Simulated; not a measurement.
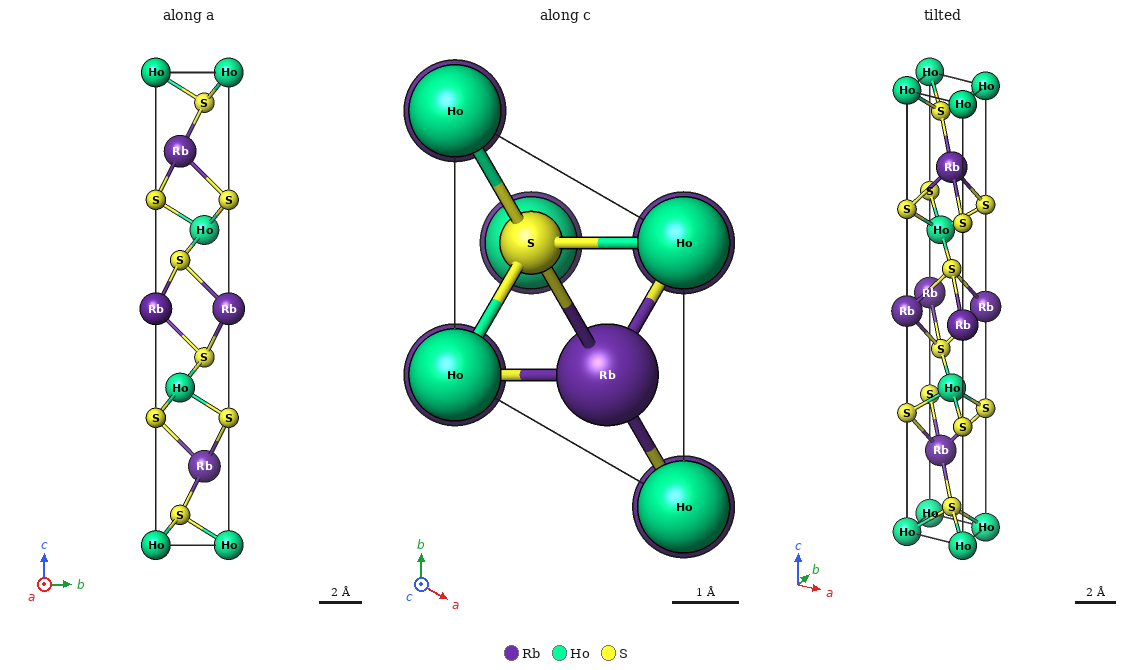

A ball-and-stick picture of a crystal structure, seen along the a axis, along the c axis and slightly off an axis. The frame is the conventional unit cell; atoms at its boundary are shown with their periodic copies.

Unit-cell dimensions: a = 4.06 Å, b = 4.06 Å, c = 22.81 Å, α = 90.00°, β = 90.00°, γ = 120.00°.

Question: Count the atoms and give the formula.

Answer: RbHoS₂. The cell holds 3 Rb, 3 Ho, 6 S, counting shared atoms by their share.

Question: Which of the Bravais lattices applies?

Answer: Rhombohedral (trigonal R) lattice; the crystal system is trigonal.

Question: Give the space group.

Answer: R-3m (No. 166), with Rb on 3b, Ho on 3a and S on 6c.

Question: Identify the structure type.

Answer: Α-NaFeO₂ type.

Question: How do the bonded atoms link up through the crystal?

Answer: With all bonds counted the structure is a three-dimensional framework. Leaving out the bonds to Rb, what remains is HoS2 layers parallel to (001).

The cell started as a structure type known for this compound. It was relaxed at fixed volume with DFT PBE, scalar-relativistic, plane waves, PAW.

A run of the PBE fixed-volume relaxation behind this (4 atoms in its input) took 2 min on 2 threads of Arm Neoverse V2, with a peak memory of 0.78 GiB. Launch command: `dft run input.yaml --threads 2 --pin off --max-ram 2662MiB --backend cpu --events-out ev --progress --plain --runs-dir out`. The host was shared, and the program was a development build.
